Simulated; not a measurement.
System: Re, space group Fm-3m (No. 225).

Starting cell:
```
Re
1.0
     0.00000    1.94666    1.94666
     1.94666    0.00000    1.94666
     1.94666    1.94666    0.00000
Re
1
Cartesian
  0.0000 0.0000 0.0000
```

Method: plane-wave DFT, scalar-relativistic PAW made under PBE with cores redone for the functional, no dispersion; the given relaxed cell is scaled uniformly, energy at zero smearing counts from the unscaled cell, pressure at the given Fermi-Dirac smearing is positive in compression. Level: r2SCAN, no spin polarisation.

```json
{"setting": "wave cutoff", "value": "500 eV"}
{"setting": "smearing width", "value": "0.1 eV"}
{"setting": "k mesh", "value": "16×16×16"}
```

V(given) is 14.75 Å³/atom.

What does the calculation give for the energy change per atom against V/V(given)? The V/V(given) takes the values 0.88, 0.92, 0.96, 1.00, 1.04, 1.08, 1.12.

A third-order Birch–Murnaghan fit gives V0 = 14.74 Å³/atom, B0 = 390 GPa and B′ = 4.5. The energy change per atom is 320 meV at V/V(given) 0.88 and 214 meV at 1.12; the lowest computed point is at V/V(given) 1.00 (0 meV), and no other minimum shows.

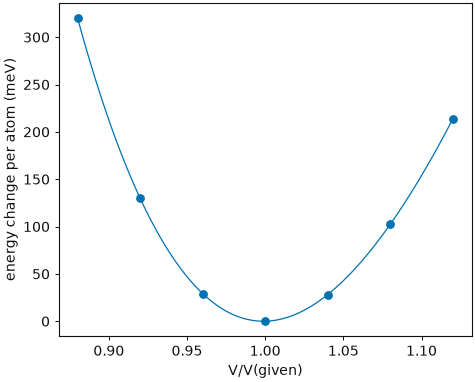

Timing: 7 timed runs behind this (r2SCAN equation of state) took 4 to 8.9 s of wall time each (median 5.9 s), on one thread of Intel Xeon Platinum 8259CL (Skylake/Cascade Lake). Launch command: `dft run input.yaml --threads 1 --pin off --max-ram 3584MiB --backend cpu --events-out ev --progress --plain --runs-dir out`. The hosts were shared, and the program was a development build.
